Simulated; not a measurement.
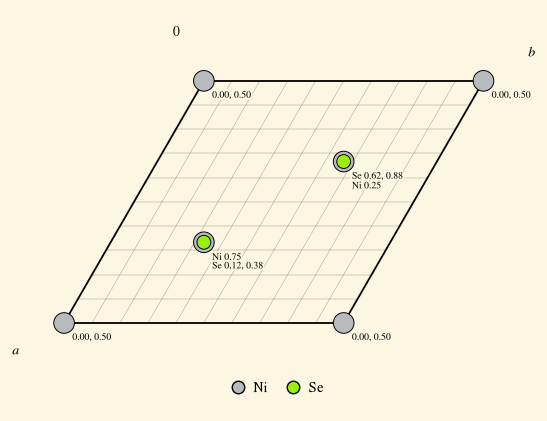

Plan of a unit cell projected along c (a down the page, b across); the numbers are heights as fractions of c, and atoms on the cell's edges are repeated. The grid marks tenths of a and b. Source: coordinates from a relaxation with DFT PBE, scalar-relativistic, plane waves, PAW; the starting structure was generated, so it need not be a known form of this composition. The drawing is computed from the coordinates (standard cell, symmetry found to 0.002 Å).

a = 3.386 Å, b = 3.386 Å, c = 12.573 Å, α = 90.00°, β = 90.00°, γ = 120.00°.

> What does the cell contain?

4 Ni, 4 Se: NiSe, Z = 4.

> Give the fractional coordinates of all atoms, to two places.

| atom | x | y | z |
| --- | --- | --- | --- |
| Ni | 0.00 | 0.00 | 0.00 |
| Se | 0.67 | 0.33 | 0.12 |
| Ni | 0.33 | 0.67 | 0.25 |
| Se | 0.67 | 0.33 | 0.38 |
| Ni | 0.00 | 0.00 | 0.50 |
| Se | 0.33 | 0.67 | 0.62 |
| Ni | 0.67 | 0.33 | 0.75 |
| Se | 0.33 | 0.67 | 0.88 |

Cost: the PBE cell relaxation behind this (8 atoms in its input) needed 31 s on 2 threads of AMD EPYC 9R45 (Zen 5), with a peak memory of 0.71 GiB. The host was shared, so the time is rough. The program was a development build.
